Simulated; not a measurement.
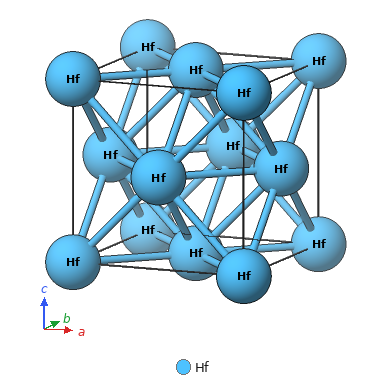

The image is a ball-and-stick drawing of a crystal, viewed slightly off an axis. The frame is the conventional unit cell; atoms at its boundary are shown with their periodic copies.

Hf, space group Fm-3m (No. 225), a = 4.51 Å, b = 4.51 Å, c = 4.51 Å, α = 90.00°, β = 90.00°, γ = 90.00°.

Level of theory and settings: DFT HSE06, scalar-relativistic, plane waves, PAW, an energy cutoff of 600 eV, k-points about 0.30 Å⁻¹ apart, Gaussian smearing of 0.05 eV, no spin polarisation.

Question: Does it come out as a metal, or with a gap?

Answer: No gap: in this calculation bands cross the Fermi level.

Question: What is the pressure at this volume?

Answer: The computed pressure is -0.1 GPa, close to zero.

Provenance: a structure type filled with this element by a generator (whether the element takes this form wasn't checked). Earlier steps of the study may have refined or changed the cell and positions. The program was used for an electronic-structure calculation on it.

Cost: the HSE06 single point behind this took 2.5 min (wall time) on 4 threads (processor not recorded). The program was a development build.
